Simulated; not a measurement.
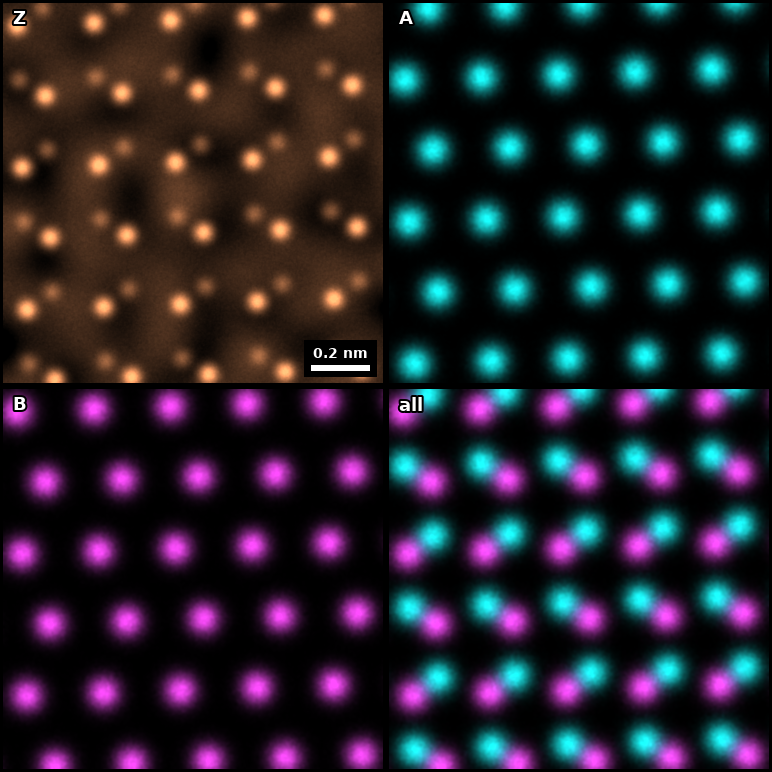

AlN (P6_3mc, No. 186) along [100]. Panel Z: The image is simulated as a sum over atoms of Z^1.8, blurred by a 0.51 Å probe (no channelling). The display is stretched by a gamma of 0.8; percentages refer to the linear signal. Shot noise and the speckle of an amorphous layer were added. The other panels are simulated element maps (the number of atoms of one element along the beam, blurred by 0.9 Å, with counting noise; each on its own scale, no channelling); the last overlays them. Model: the end point of a relaxation with DFT, r2SCAN+rVV10, plane waves, PAW.

```cif
data_structure
_symmetry_space_group_name_H-M 'P6_3mc'
_symmetry_Int_Tables_number 186
_cell_length_a 3.1033
_cell_length_b 3.1033
_cell_length_c 4.9722
_cell_angle_alpha 90.000
_cell_angle_beta 90.000
_cell_angle_gamma 120.000
_cell_volume 41.47
loop_
_atom_site_label
_atom_site_type_symbol
_atom_site_symmetry_multiplicity
_atom_site_Wyckoff_symbol
_atom_site_fract_x
_atom_site_fract_y
_atom_site_fract_z
_atom_site_occupancy
Al1 Al 2 b 0.66667 0.33333 0.49667 1
N1 N 2 b 0.33333 0.66667 0.37833 1
```

### Which element does each lettered map show?

A: N, B: Al. The projected cell (2.69 × 4.97 Å, 90°) holds 4 columns: 2 of Al and 2 of N. No column is shared by two of the mapped elements.

Time and hardware: the r2SCAN+rVV10 relaxation behind this (4 atoms in its input) needed 21 s (wall time) on 2 threads of AMD EPYC 7R13 (Zen 3), with a peak memory of 0.8 GiB. Launch command: `dft run input.yaml --threads 2 --pin off --max-ram 20275MiB --backend cpu --events-out ev --progress --plain --runs-dir out`. The host was shared, so the time is rough. The program was a development build.
